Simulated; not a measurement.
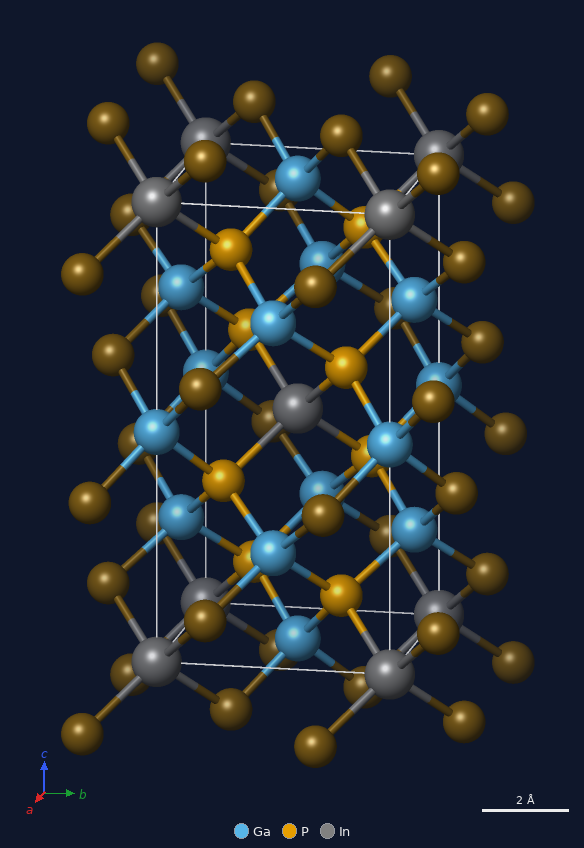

Ball-and-stick representation of a periodic structure, projected slightly off an axis. The lines enclose the conventional unit cell; boundary atoms appear with their images. Bonded atoms from the next cells complete the picture, in fainter colours.

InGa₃P₄, space group I-42m (No. 121), a = 5.567 Å, b = 5.567 Å, c = 11.111 Å, α = 90.00°, β = 90.00°, γ = 90.00°. Starting structure: a structure type filled with these elements by a generator (whether the compound takes this form wasn't checked). Earlier steps of the study, as a rule a relaxation of our own, may have changed the cell and positions, so they can lie some per cent off the listed ones. The program was used for an electronic-structure calculation on it.

This one geometry was computed with an electronic-structure code (DFT, plane waves, PAW) at five levels of theory: PBE0, r2SCAN, HSE06, PBE with spin-orbit coupling and PBE. It was relaxed beforehand with r2SCAN.

Question: Which level gives the highest pressure at this volume, and what does that say about its equilibrium volume?

Answer: Highest: PBE with spin-orbit coupling (2.2 GPa) and PBE (2.2 GPa), which points to the largest equilibrium volume. Lowest, with the smallest volume: PBE0 (0.1 GPa), r2SCAN (0.0 GPa) and HSE06 (0.4 GPa). Levels within 0.5 GPa of each other can't be told apart.

Question: How does the band gap change with the level of theory?

Answer: PBE with spin-orbit coupling: a gap of 1.32 eV, direct; PBE: a gap of 1.35 eV, direct; r2SCAN: a gap of 1.78 eV, indirect; HSE06: a gap of 2.22 eV, direct; PBE0: a gap of 2.85 eV, direct.

Question: Collect the results in a table.

Answer:
| level | cutoff (eV) | k-mesh of the run's cell | gap (eV) | pressure (GPa) |
| --- | --- | --- | --- | --- |
| PBE0 | 420 | 4×4×4 | 2.85 | 0.1 |
| r2SCAN | 500 | 6×6×6 | 1.78 | 0.0 |
| HSE06 | 420 | 4×4×4 | 2.22 | 0.4 |
| PBE with spin-orbit coupling | 420 | 6×6×6 | 1.32 | 2.2 |
| PBE | 420 | 6×6×6 | 1.35 | 2.2 |

Gaps are taken on the k-mesh, the band path or extra points of each run.

Cost: 5 timed runs behind this (inputs of 8 atoms) needed 5.1 to 83 s of wall time each (median 20 s), on 4 threads of AMD EPYC 9R45 (Zen 5). Of these: PBE band structure, 5.1 s; r2SCAN single point, 5.8 s; PBE0 single point, 81 s; HSE06 single point, 83 s. Launch command: `dft run input.yaml --threads 4 --pin off --max-ram 6451MiB --backend cpu --events-out ev --progress --plain --runs-dir out`. The times give a sense of scale, and aren't a controlled comparison. The hosts were shared with other jobs. The program was a development build.
